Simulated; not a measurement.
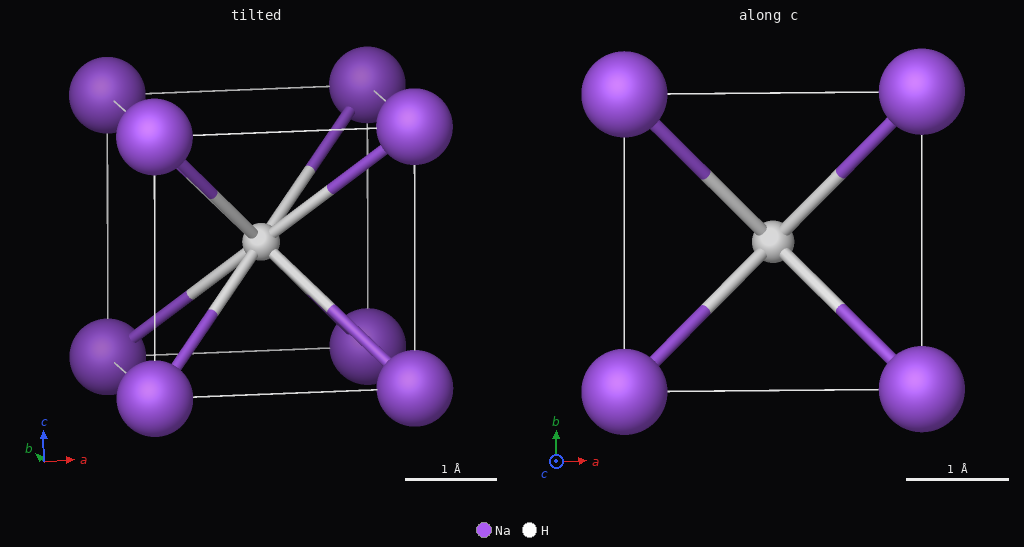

Structure drawing (ball-and-stick), viewed slightly off an axis and along the c axis. One unit cell is framed, with atoms on its boundary repeated.

NaH, a = 2.936 Å, b = 2.936 Å, c = 2.936 Å, α = 89.47°, β = 89.47°, γ = 89.47°. Strictly the space group is R-3m (No. 166, within 0.01 Å). It is a distorted form of a primitive cubic structure, space group Pm-3m (No. 221) within 0.25 Å: caesium chloride (CsCl, B2) type. Its origin is a structure type filled with these elements by a generator (whether the compound takes this form wasn't checked). The cell was then strained or its atoms displaced on purpose. It was run through an electronic-structure code as a DFT input.

This one geometry was computed with an electronic-structure code (DFT, plane waves, PAW) at three levels of theory: r2SCAN, PBE and HSE06. It was relaxed with r2SCAN and then strained.

### How does the band gap change with the level of theory?

PBE: a gap of 1.04 eV, indirect; r2SCAN: a gap of 1.60 eV, indirect; HSE06: a gap of 1.88 eV, indirect.

### Collect the results in a table.

| level | cutoff (eV) | k-mesh of the run's cell | gap (eV) | pressure (GPa) |
| --- | --- | --- | --- | --- |
| r2SCAN | 500 | 8×8×8 | 1.60 | -0.1 |
| PBE | 420 | 8×8×8 | 1.04 | 0.7 |
| HSE06 | 420 | 6×6×6 | 1.88 | 0.2 |

Gaps are taken on the k-mesh, the band path or extra points of each run.

Wall times with 2 atoms in the input: PBE single point, 1.9 s; r2SCAN single point, 3.8 s; HSE06 single point, 49 s. They ran on 4 threads (processor not recorded). Launch command: `dft run input.yaml --threads 4 --pin off --max-ram 3686MiB --backend cpu --events-out ev --progress --plain --runs-dir out`. This isn't a like-for-like benchmark. The program was a development build.
